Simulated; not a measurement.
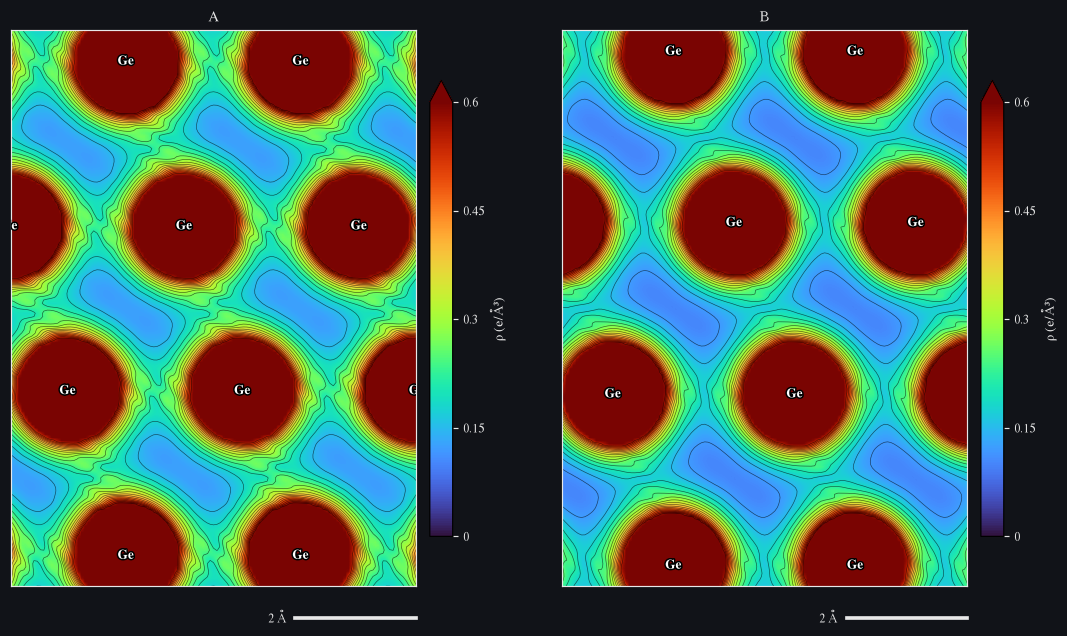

Ge. The valence electron density of two cells that differ in size, on the (010) plane of each (indices in the axes of the calculation cell), at one length scale and on one colour scale; one has 18.6 and the other 20.9 Å³ an atom.

All numbers below come from DFT, PBE, plane waves (420 eV) with PAW, scalar-relativistic.

### Which panel shows the smaller cell, and what does the compression change?

Panel A is the smaller cell, by 11 % in volume. From the larger cell to the smaller, the shortest Ge–Ge contact goes from 3.00 to 2.89 Å, and the density at its midpoint from 0.16 to 0.23 e/Å³; the pressure goes from −4.3 to 2.3 GPa.

Cost: of two timed runs behind this (PBE equation of state), the shorter took 3.2 s of wall time and the longer 4 s, on one thread of Intel Xeon Platinum 8259CL (Skylake/Cascade Lake). Shared hosts; development build.
